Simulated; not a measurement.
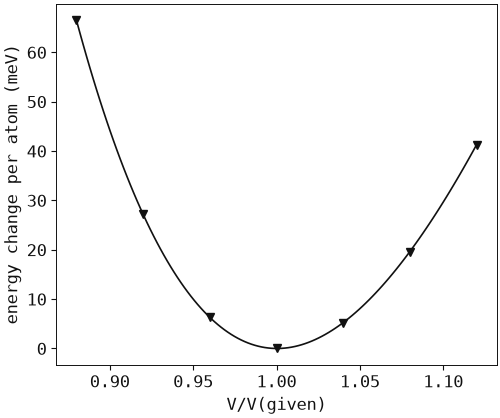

The plot gives the computed energy change per atom against V/V(given) for Pb, space group P6/mmm (No. 191).

Structure:
```cif
data_structure
_symmetry_space_group_name_H-M 'P 1'
_symmetry_Int_Tables_number 1
_cell_length_a 5.7525
_cell_length_b 5.7525
_cell_length_c 3.4723
_cell_angle_alpha 90.000
_cell_angle_beta 90.000
_cell_angle_gamma 120.000
_cell_volume 99.51
loop_
_atom_site_label
_atom_site_type_symbol
_atom_site_fract_x
_atom_site_fract_y
_atom_site_fract_z
_atom_site_occupancy
Pb1 Pb 0.00000 0.00000 0.00000 1
Pb2 Pb 0.33333 0.66667 0.50000 1
Pb3 Pb 0.66667 0.33333 0.50000 1
```

How it was computed, with an electronic-structure code: plane-wave DFT, scalar-relativistic PAW made under PBE with cores redone for the functional, no dispersion; the given relaxed cell is scaled uniformly, energy at zero smearing counts from the unscaled cell, pressure at the given Fermi-Dirac smearing is positive in compression. Level: revPBE, no spin polarisation.

wave cutoff 420 eV; smearing width 0.1 eV; k mesh 7×7×10.

V(given) is 33.17 Å³/atom.

From this curve and the settings, what does the calculation give for the pressure at the same points?

The pressure falls from 6.09 GPa at V/V(given) 0.88 to −2.98 GPa at 1.12, and changes sign near 1.00.

```csv
V/V(given),pressure (GPa)
0.88,6.09
0.92,3.59
0.96,1.61
1.00,0.05
1.04,-1.20
1.08,-2.19
1.12,-2.98
```

Run times: 7 timed runs behind this (revPBE equation of state; inputs of 3 atoms) took 2.5 to 4.5 s of wall time each (median 3.2 s), on 2 threads (processor not recorded). The program was a development build.
